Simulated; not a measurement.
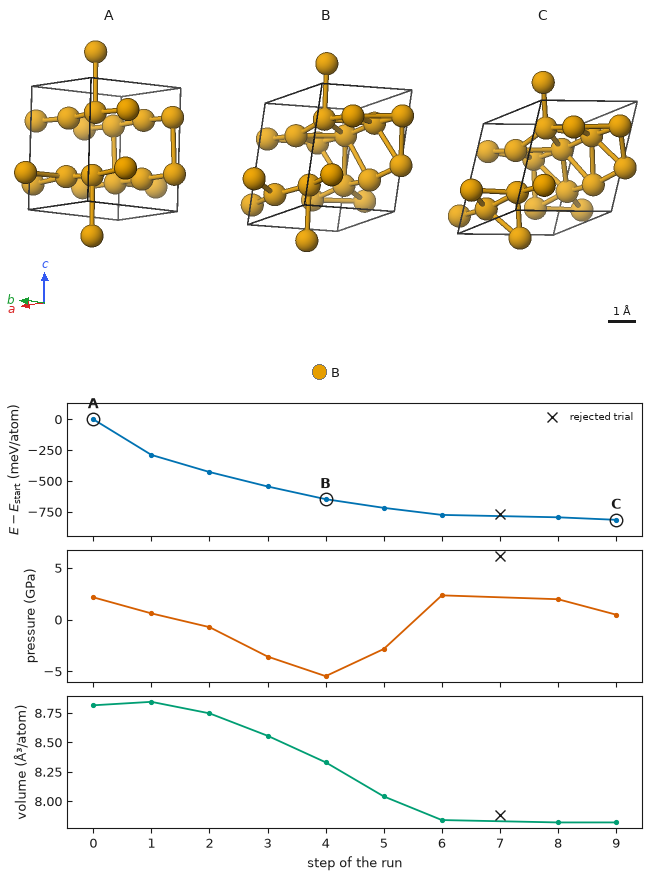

Frames of a relaxation of solid B (a generated structure, set up in P1) (coarse preliminary run), marked on the history of the run. The picture is a ball-and-stick view of the cell of the calculation, seen from a free direction.

Method: DFT PBE, scalar-relativistic, plane waves, PAW. (plane-wave cutoff 420 eV; k-point mesh 8 × 6 × 6; occupations gaussian; smearing width 0.2 eV; no spin polarisation; cell and atoms relaxed; force threshold 0.025 eV/Å; at most 60 steps)

**Describe the path.**

The run was cut off at its time limit before the relaxation converged, so the last structure is only a point on the way. After 8 accepted moves (9 points after the start) the energy has fallen by 814 meV per atom. Largest force component: 14 eV/Å at the start, 0.98 eV/Å at the end. The pressure goes from 2.17 to 0.49 GPa. The line search rejected the trial step at point 7 of the run, counted from 0. A B atom moves most relative to the cell: 0.74 Å along [2 1 −1]. Cell: a 3.239 → 3.249 Å (+0.3 %), b 4.628 → 4.997 Å (+8.0 %), c 4.709 → 4.285 Å (−9.0 %), α 90.6° → 100.2°, β 92.3° → 113.8°. Volume −11.3 %. Among the contacts that change: B–B 2.741 → 1.752 Å, B–B 2.327 → 3.299 Å, B–B 2.793 → 1.863 Å, B–B 2.663 → 1.801 Å. New near contacts form: B–B (2.23 → 1.85 Å), B–B (2.30 → 1.80 Å), B–B (2.65 → 1.79 Å), B–B (2.67 → 1.89 Å). Bond angles that change, for instance: B–B–B 95.2° → 64.7°, B–B–B 91.6° → 122.0°, B–B–B 95.7° → 66.0°. The space group stays P1 (No. 1). From step 0 to 4: a B atom moves most (0.60 Å), volume −5.5 %, energy −647 meV per atom. From step 4 to 9: B atoms move most (0.28 Å), volume −6.1 %, energy −167 meV per atom.

Run time: the PBE cell relaxation behind this (8 atoms in its input) was stopped at its time limit after 3.7 min of wall time on one thread of Arm Neoverse V2, with a peak memory of 0.48 GiB. Command: `dft run input.yaml --threads 1 --pin off --max-ram 2560MiB --backend cpu --events-out ev --progress --plain --runs-dir out`. The host was shared with other jobs. The program was a development build.
